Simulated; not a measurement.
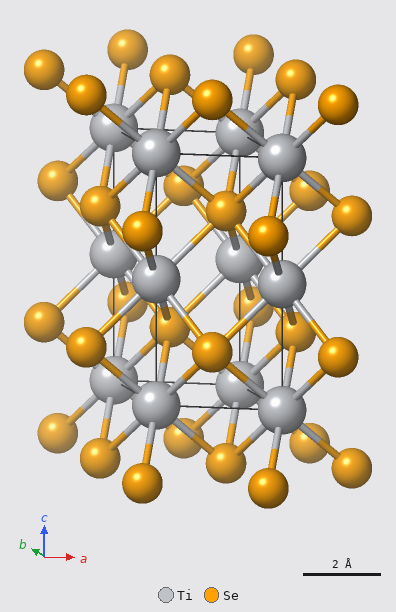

Reference structure: crystalline TiSe (built on the NiAs type). The picture is a ball-and-stick view of the cell of the calculation, seen slightly off an axis.

Theory: DFT PBEsol, scalar-relativistic, plane waves, PAW. Settings: plane-wave cutoff 420 eV; k-point mesh 10 × 10 × 6; occupations gaussian; smearing width 0.05 eV; collinear spin.

Now this is done to it. The volume is changed by −4.0 %. The cell's shape and the atoms are relaxed at that volume.

Input
```yaml
crystal:
  lattice:
    - [3.3057897166, 0.0, 0.0]
    - [-1.6528948583, 2.8628978742, 0.0]
    - [0.0, 0.0, 6.6879502709]
  atoms:
    - { symbol: Ti, position: [0.0, 0.0, 0.0], spin: 0.05 }
    - { symbol: Ti, position: [0.0, 0.0, 0.5], spin: 0.05 }
    - { symbol: Se, position: [0.3333333333, 0.6666666667, 0.25] }
    - { symbol: Se, position: [0.6666666667, 0.3333333333, 0.75] }
basis:
  ecutwfc: 420
  ecutrho_ratio: 4
kpoints:
  mp_grid: { grid: [10, 10, 6] }
hamiltonian:
  xc: pbesol
scf:
  occupations: { method: gaussian, width: 0.05 }
output:
  forces: true
  stress: true
  eigenvalues: true
  populations: true
magnetization:
  spin_polarized: true
relax:
  f_tol: 0.01
  max_steps: 40
  cell: { stress_tol: 0.1, fix: [volume] }
```

**What does the calculation give for the changed structure?**

The energy rises by 10.8 meV per atom. The pressure goes from 0.0 to 5.5 GPa. It is metallic before and after. The volume changes by −4.0 %, with a = b 3.357 → 3.300 Å (−1.7 %), c 6.756 → 6.711 Å (−0.7 %). The atoms keep their places relative to the cell (all moves are under 0.005 Å). Some distances before and after: Se–Ti 2.571 → 2.539 Å. The space group stays P6_3/mmc (No. 194).

Drawn alike, the variant:

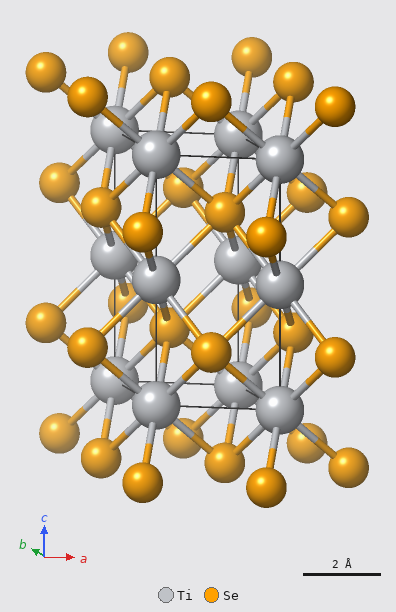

Wall time of the runs with 4 atoms in the input: PBEsol fixed-volume relaxation, 38 s; PBEsol cell relaxation, 42 s. They ran on 4 threads (processor not recorded). The times give a sense of scale, and aren't a controlled comparison. The program was a development build.
